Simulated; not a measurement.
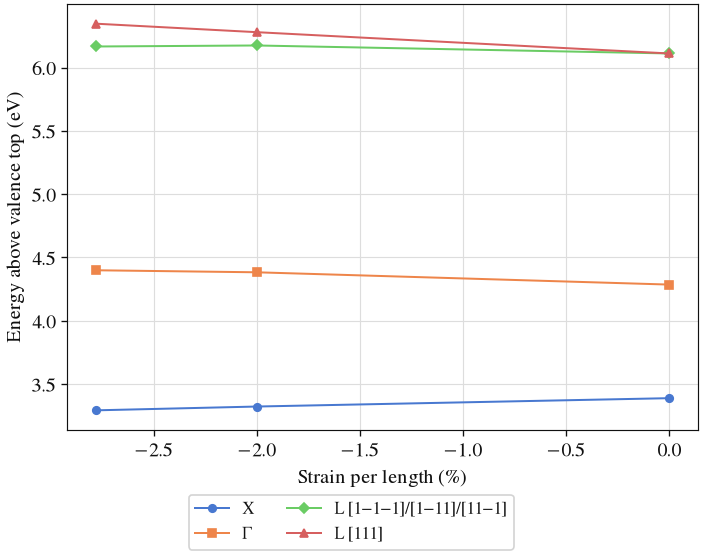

Lowest conduction level at each named k point, counted from the valence-band top at Γ.

System: antifluorite-type Li₂S, space group Fm-3m (No. 225), 3 atoms in the primitive cell, relaxed with r2SCAN; unstrained, cubic a = 5.691 Å. The cell is strained biaxially in the (111) plane; the length along [111] and the atoms are relaxed again with r2SCAN. Points keep the names of the unstrained cell; those that the strain makes unlike carry their directions on the cubic axes x, y, z. Level of theory: PBE, built-in PAW set, no spin polarisation, no spin-orbit coupling, 8×8×8 k mesh, 420 eV cutoff.

### How does the strain split the L points of the conduction band?

Unstrained, the L points are equivalent. At −2.78 % the lowest conduction level is 6.17 eV at L [1−1−1]/[1−11]/[11−1] and 6.35 eV at L [111] above the valence top, a splitting of 0.18 eV, or 65 meV for each 1 % of strain on average.

### Which of these conduction levels is lowest, and does that change?

The lowest is the one at X, over the whole range, so among these points the gap stays indirect.

The values:
| strain | X (eV) | Γ (eV) | L [1−1−1]/[1−11]/[11−1] (eV) | L [111] (eV) |
| --- | --- | --- | --- | --- |
| −2.78 % | 3.29 | 4.40 | 6.17 | 6.35 |
| −2 % | 3.32 | 4.38 | 6.17 | 6.28 |
| 0 % | 3.39 | 4.29 | 6.11 | 6.11 |

The strain splits the threefold valence top at Γ, and levels count from its highest part. LDA, GGA and most meta-GGA functionals understate gaps. The cell was built by a generator and needn't be a form met in nature.

Run times: 3 timed runs behind this (PBE single point; inputs of 3 atoms) needed 0.42 to 1.8 s of wall time each, on 2 to 4 threads of Arm Neoverse V2 (where recorded). Some hosts were shared, so the times are rough. The program was a development build.
